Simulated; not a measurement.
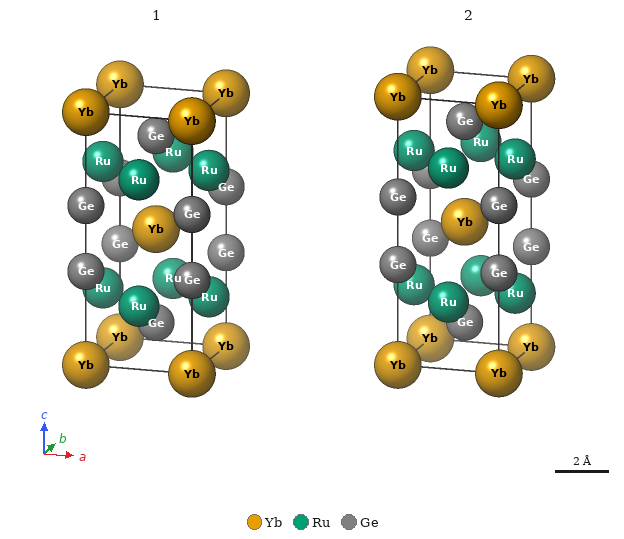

Two geometries of a crystal of YbGe$_{2}$Ru$_{2}$ (a generated structure, set up in I4/mmm) (coarse preliminary run), drawn at one scale. One is the start of a relaxation, the other its converged end. A spheres-only model of the conventional cell (2 times the calculation's cell), seen slightly off an axis. Lengths and directions refer to the drawn axes.

These are results of an electronic-structure code, DFT PBE, scalar-relativistic, plane waves, PAW, not measurements. Set-up: plane-wave cutoff 420 eV; k-point mesh 8 × 8 × 8; occupations gaussian; smearing width 0.1 eV; no spin polarisation; cell and atoms relaxed; force threshold 0.05 eV/Å; at most 80 steps.

### Which of the two is the end point?

Structure 1 is the relaxed one. Over 3 accepted moves (4 points after the start) the energy falls by 0.209 eV per cell of the calculation. The largest force component goes from 0.62 to 0.00054 eV/Å. The pressure goes from 6.07 to 0.10 GPa. At 1 point the geometry stayed and the basis and grid were re-selected for the new cell (energy shift of 1.8 meV per cell of the calculation at most each time). The largest moves relative to the cell, 0.044 Å, are those of Ge atoms. Ru and Yb stay in place. The volume changes by +3.9 %, with a = b 4.052 → 4.255 Å (+5.0 %), c 10.611 → 9.999 Å (−5.8 %). Some distances before and after: Ge–Yb 3.968 → 3.696 Å, Ru–Ru 2.865 → 3.008 Å, Ge–Yb 3.162 → 3.279 Å, Ge–Ge 2.674 → 2.608 Å. The space group stays I4/mmm (No. 139).

Limits of the set-up: 4f states are treated without a Hubbard U.

Time and hardware: the PBE cell relaxation behind this (5 atoms in its input) took 16 s of wall time on 8 threads of Arm Neoverse V2, with a peak memory of 0.76 GiB. Launch command: `dft run input.yaml --threads 8 --pin off --max-ram 14336MiB --backend cpu --events-out ev --progress --plain --runs-dir out`. The host was shared with other jobs. The program was a development build.
